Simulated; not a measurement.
**RhI3: density, localisation and related maps**

```
Rh I
1.0
     5.52431    0.00000    0.00000
     0.00000    5.52431    0.00000
     0.00000    0.00000    5.52431
Rh I
1 3
Cartesian
  0.0000 0.0000 0.0000
  2.7622 0.0000 0.0000
  0.0000 0.0000 2.7622
  0.0000 2.7622 0.0000
```

Space group Pm-3m; started from the ReO3 prototype, which need not be the ambient phase; changed on purpose from its base cell (volume × 1.040); computed without spin polarisation.

These are results of an electronic-structure code, DFT PBE, scalar-relativistic, plane waves, PAW, not measurements.

The density is the valence pseudo-density of a PAW calculation; it isn't the true density close to the nuclei.

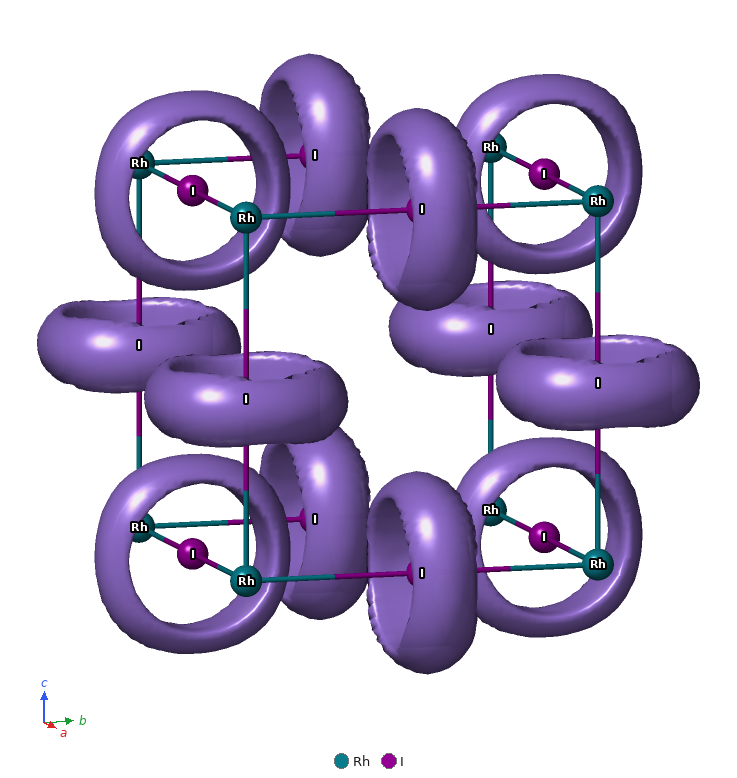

Figure 1. Isosurface of the electron localisation function at 0.75 (purple), seen slightly off an axis. Core shells and regions of very low density are left out. Sticks mark near contacts.

**Identify the bonds, lone pairs and shells in this picture.**

At this value the surface marks out three regions wrapped around I (the valence shell of each), counted in one cell of 4 atoms. Regions shared between cells count once. Profiles from the grid: Rh–I (2.76 Å): the ELF is about 0.40 at the midpoint.

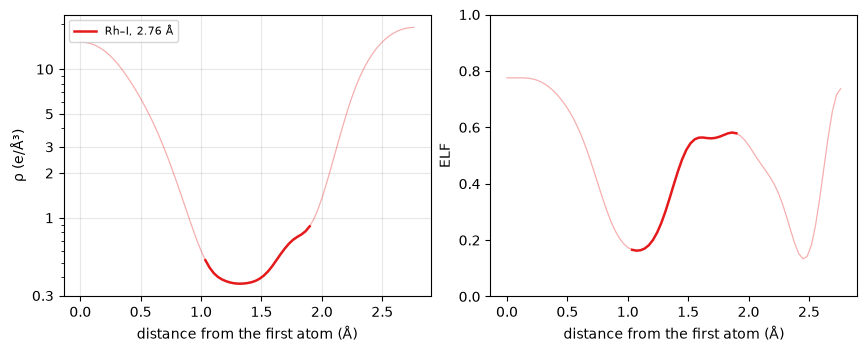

Figure 2. Valence charge density (pseudo) and ELF along straight lines between neighbouring atoms. Thin, pale parts lie inside the atomic spheres.

**What can be read from the curves?**

Rh–I (2.76 Å): the density is about 0.36 e/Å³ at the midpoint; the ELF is about 0.40 at the midpoint.

**Does the calculation make it a metal, or give it a gap?**

It has no gap at the Fermi level in this calculation; for some compounds with open d or f shells that is a failure of the functional, or of the magnetic order tried, and not a property.

Time and hardware: the PBE single point behind this (4 atoms in its input) took 4.7 s of wall time on 2 threads of Arm Neoverse V2, with a peak memory of 0.45 GiB. Launch command: `dft run input.yaml --threads 2 --pin off --max-ram 2662MiB --backend cpu --events-out ev --progress --plain --runs-dir out`. The host was shared, and the program was a development build.
